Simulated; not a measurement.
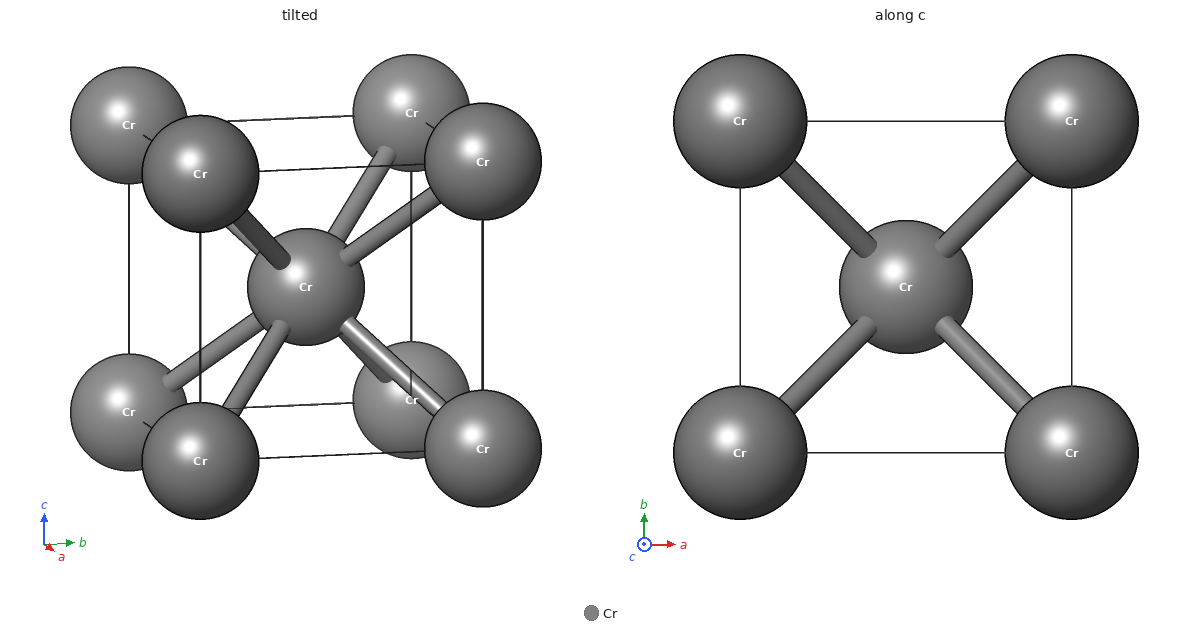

An orthographic ball-and-stick view of the structure, slightly off an axis and along the c axis. Lines trace the edges of the conventional unit cell. Cell: a = 2.87 Å, b = 2.87 Å, c = 2.87 Å, α = 90.00°, β = 90.00°, γ = 90.00°.

Its origin is the standard structure of this element. Earlier steps of the study may have refined or changed the cell and positions. It was run through an electronic-structure code as a DFT input.

> Caption:

The element is chromium. The symmetry is that of Im-3m (No. 229), on a body-centred cubic lattice. Type of structure: body-centred cubic (W type). The cell holds two atoms. Cr is coordinated by eight Cr in a cubic arrangement at about 2.5 Å. Some metal-metal contacts may not be counted. The bonds build a three-dimensional framework.

Results below were computed with DFT PBE, scalar-relativistic, plane waves, PAW; the settings were plane-wave cutoff 420 eV, k-points about 0.22 Å⁻¹ apart, Gaussian smearing of 0.05 eV, collinear spins.

> Which atoms carry magnetic moments in this run, and how do they order?

The state reached is antiferromagnetic. Sizes: Cr 1.0 μB; net moment 0.0 μB in the run's cell of 2 atoms.

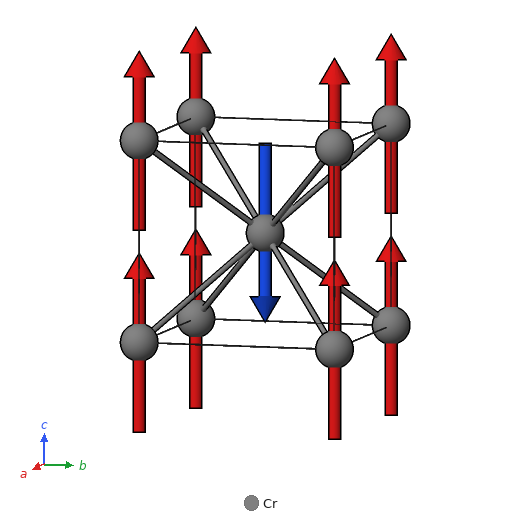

Site moments above 0.25 μB as arrows, small induced ones on non-metal atoms left out (red along the largest or up, blue against, purple across). The run's cell of 2 atoms is drawn in a reduced setting, so axes and origin can differ from the first picture.

> What does the calculation say: metal or gapped?

No gap: in this calculation bands cross the Fermi level.

> Can this geometry be taken as optimised?

Yes. All forces vanish to within 0.01 eV/Å. The pressure is 0.0 GPa, close to zero.

A run of the calculation behind this (2 atoms in its input, 2 SCF iterations) took 19 s of wall time on 2 threads (processor not recorded). The program was a development build.
